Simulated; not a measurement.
# Calculations on Si

Part 1: Relaxation

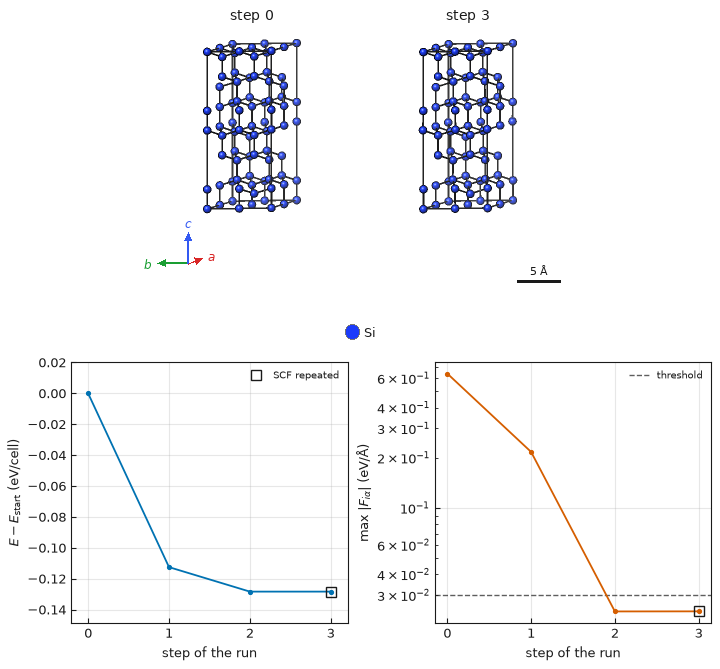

First and last geometry of a relaxation of a defect cell of composition Si, with the history of the run. Style: ball-and-stick. Shown: the conventional cell (3 times the calculation's cell), from a free direction. Lengths and directions refer to the drawn axes.

It is an interstitial Si in diamond Si. The run was meant to prepare an end point of a later path (interstitial hop) calculation, from a guessed geometry; whether the relaxed structure still is that end point isn't judged here.

The calculation used DFT PBEsol, scalar-relativistic, plane waves, PAW. (plane-wave cutoff 420 eV; k-point mesh 2 × 2 × 2; occupations gaussian; smearing width 0.05 eV; no spin polarisation; atoms relaxed in a fixed cell; force threshold 0.03 eV/Å; at most 60 steps)

Q: Read the history and describe the run.

A: It converged. The atom that moves furthest is a Si atom (0.045 Å along [0 −1 −1]). The cell doesn't change. Near-neighbour distances that change, for instance: Si–Si 2.322 → 2.391 Å, Si–Si 2.351 → 2.311 Å, Si–Si 2.352 → 2.391 Å, Si–Si 2.351 → 2.334 Å. After 2 accepted moves (3 points after the start) the energy has fallen by 0.128 eV per cell of the calculation. The largest force component goes from 0.64 to 0.024 eV/Å. 1 step only repeated the SCF at the same geometry. Cost: 8.3 s on 1 thread of AMD EPYC 9R45 96-Core Processor (Zen 5), on a shared host, peak memory 0.58 GiB.

Limits of the set-up: the k-point mesh may be coarse for a cell with partly filled bands; the periodic images lie only 7.7 Å apart, so the values are limited by the cell's size.

Part 2: Relaxation

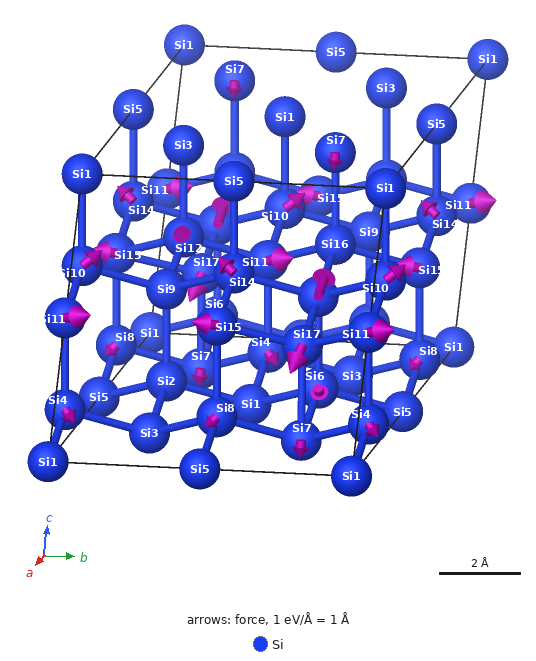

Starting geometry of a defect cell of composition Si with the computed forces as purple arrows. Style: ball-and-stick. Shown: the conventional cell (2 times the calculation's cell), slightly off an axis. Lengths and directions refer to the drawn axes.

It is an interstitial Si in diamond Si. The run was meant to prepare an end point of a later path (interstitial hop) calculation, from a guessed geometry; whether the relaxed structure still is that end point isn't judged here.

Computed with DFT PBEsol, scalar-relativistic, plane waves, PAW. Settings: plane-wave cutoff 420 eV; k-point mesh 2 × 2 × 2; occupations gaussian; smearing width 0.05 eV; no spin polarisation; atoms relaxed in a fixed cell; force threshold 0.03 eV/Å; at most 60 steps.

Is this structure relaxed? If not, where do the atoms go?

Answer. It isn't relaxed: the largest force vector, on a Si atom, is 1.37 eV/Å. The atoms end up moving mostly along the starting forces (cosine between the two patterns 0.93). The atom that moves furthest is a Si atom (0.077 Å along [0 −1 −3]). The cell stays as it was. Near-neighbour distances that change, for instance: Si–Si 2.281 → 2.390 Å, Si–Si 2.335 → 2.391 Å, Si–Si 2.351 → 2.312 Å, Si–Si 2.351 → 2.385 Å. Among the angles between lasting bonds that change: Si–Si–Si 112.5° → 109.7°, Si–Si–Si 106.5° → 109.2°. After 2 accepted moves (3 points after the start) the energy has fallen by 0.153 eV per cell of the calculation. Largest force component: 0.84 eV/Å at the start, 0.028 eV/Å at the end. 1 step only repeated the SCF at the same geometry.

Limits of the set-up: the k-point mesh may be coarse for a cell with partly filled bands; the periodic images lie only 7.7 Å apart, so the values are limited by the cell's size.

Part 3: Path

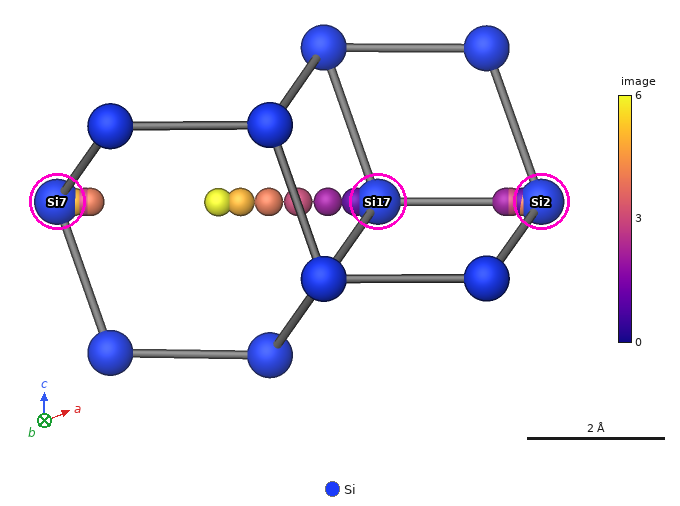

A nudged-elastic-band calculation for Si with an interstitial Si (17 atoms in the cell). Images are numbered from 0 (start) to 6 (end). The start is drawn whole; smaller spheres mark the moving atoms (Si) in the later images, joined by lines and coloured by the number of the image. A ball-and-stick model of the atoms within 4.2 Å of the middle of the path, seen along the b axis. The atoms that move most are ringed. Bonds to atoms that aren't drawn are left out.

Theory: DFT PBEsol, scalar-relativistic, plane waves, PAW. Set-up: plane-wave cutoff 420 eV; k-point mesh 2 × 2 × 2; Gaussian smearing 0.05 eV; 5 movable images; climbing image; force threshold 0.03 eV/Å; iteration limit 80; starting path by straight interpolation.

### Describe the path and its energy.

A Si atom travels furthest, 2.33 Å from end to end, along [−3 1 1], on a straight line. At the highest image its nearest neighbour (Si) is 2.40 Å away, against 2.39 Å at the start, and the surrounding atoms stand up to 0.43 Å off the mean of their end positions. Breaking: Si–Si (2.39 → 4.69 Å). Forming: Si–Si (4.69 → 2.39 Å). The two ends have the same energy, and the highest point, image 3, lies 0.300 eV above the start. The band converged in 7 iterations. The largest component of the band force went from 1.5 to 0.028 eV/Å. The climbing image converged on the top of the path. A check of its curvatures found one unstable direction (−0.21 eV/Å²), as a transition state must have.

Limits of the set-up: the periodic images lie only 7.7 Å apart, so the values are limited by the cell's size.

The run took 2.7 min on 1 thread of AMD EPYC 9R45 96-Core Processor (Zen 5), on a shared host, peak memory 0.91 GiB.
